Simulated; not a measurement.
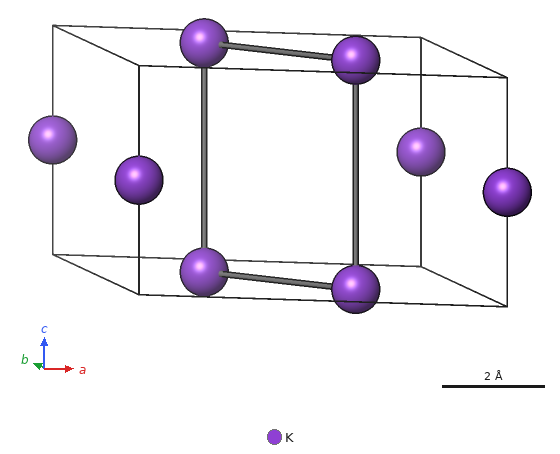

Normal modes of solid K (a generated structure), space group P6/mmm (No. 191), at the zone centre. Style: ball-and-stick. Shown: the cell of the calculation, slightly off an axis.

Theory: DFT PBE, scalar-relativistic, plane waves, PAW. Set-up: plane-wave cutoff 420 eV; k-point mesh 6 × 6 × 10; occupations fermi dirac; smearing width 0.15 eV; no spin polarisation.

The frequencies depend somewhat on the k-mesh and the smearing.

Which optical modes does it have, at what frequencies, and is it stable there?

Answer. The calculation's cell holds 3 atoms, so there are 6 optical modes, in 4 levels. The optical modes span B₁g + A₂u + E₁u + E₂g. One level is unstable (imaginary frequency).

```
level  symmetry  frequency (cm⁻¹)         activity
    1       B₁g               26i           silent
    2       A₂u                44  infrared-active
    3       E₁u                60  infrared-active
    4       E₂g                72     Raman-active
```

In this calculation the crystal has no gap, so free carriers would screen its infrared response.

The displacement patterns (one member of each degenerate set):

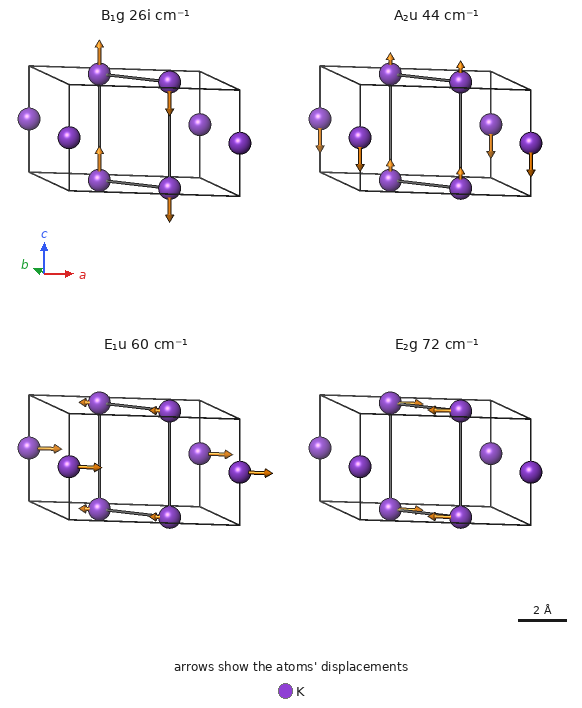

Run time: the PBE phonon run behind this took 8.5 min of wall time on one thread of Arm Neoverse N1, with a peak memory of 1.2 GiB. Launch command: `dft run input.yaml --threads 1 --pin off --max-ram 2560MiB --backend cpu --events-out ev --progress --plain --runs-dir out`. The host was shared with other jobs. The program was a development build.
